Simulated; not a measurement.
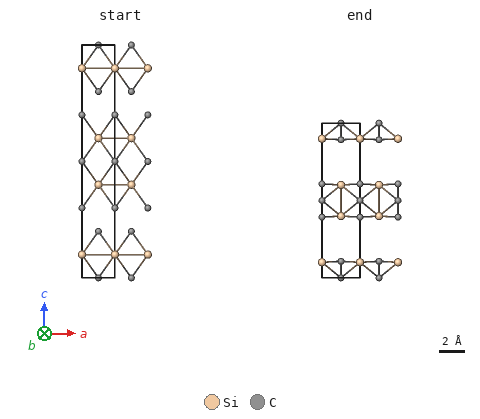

The structure of crystalline Si₂C₃ (a generated structure, set up in I4/mmm) (coarse preliminary run) before (left) and after (right) a relaxation, at one scale.

Style: ball-and-stick. Shown: the conventional cell (2 times the calculation's cell), repeated 2 × 1 × 1 with one cell outlined, along the b axis. Lengths and directions refer to the drawn axes.

Method: DFT PBE, scalar-relativistic, plane waves, PAW. Set-up: plane-wave cutoff 420 eV; k-point mesh 8 × 8 × 8; occupations gaussian; smearing width 0.1 eV; no spin polarisation; cell and atoms relaxed; force threshold 0.04 eV/Å; at most 70 steps.

Question: Describe what moved and what it gained.

Answer: After 24 accepted moves (27 points after the start) the energy has fallen by 9.703 eV per cell of the calculation. The largest force component goes from 0.35 to 0.01 eV/Å. Pressure: −21.74 GPa at the start and 0.04 GPa at the end. The line search rejected the trial step at point 14 of the run, counted from 0. The SCF was repeated twice at an unchanged geometry on a basis and grid sized afresh for the cell, which shifted the energy by 74.9 meV per cell of the calculation at most. The largest moves relative to the cell, 1.17 Å, are those of C atoms. By element the largest moves are C 1.17 Å, Si 0.01 Å. The drawn cell changes as follows: a = b 2.690 → 3.107 Å (+15.5 %), c 19.023 → 12.638 Å (−33.6 %); the volume changes by −11.4 %. Among the contacts that change: C–C 3.805 → 1.355 Å, Si–Si 3.805 → 2.546 Å, C–Si 2.690 → 2.198 Å, Si–Si 2.690 → 3.107 Å. New near contacts form, among them: C–C (3.80 → 1.35 Å). The space group stays I4/mmm (No. 139). The run took 3.9 min on 1 thread of Intel(R) Xeon(R) Processor @ 2.50GHz (Skylake/Cascade Lake), with other jobs on the host, peak memory 0.39 GiB.

Limits of the set-up: without a dispersion correction the spacing of layers or molecules that only dispersion holds together is unreliable.
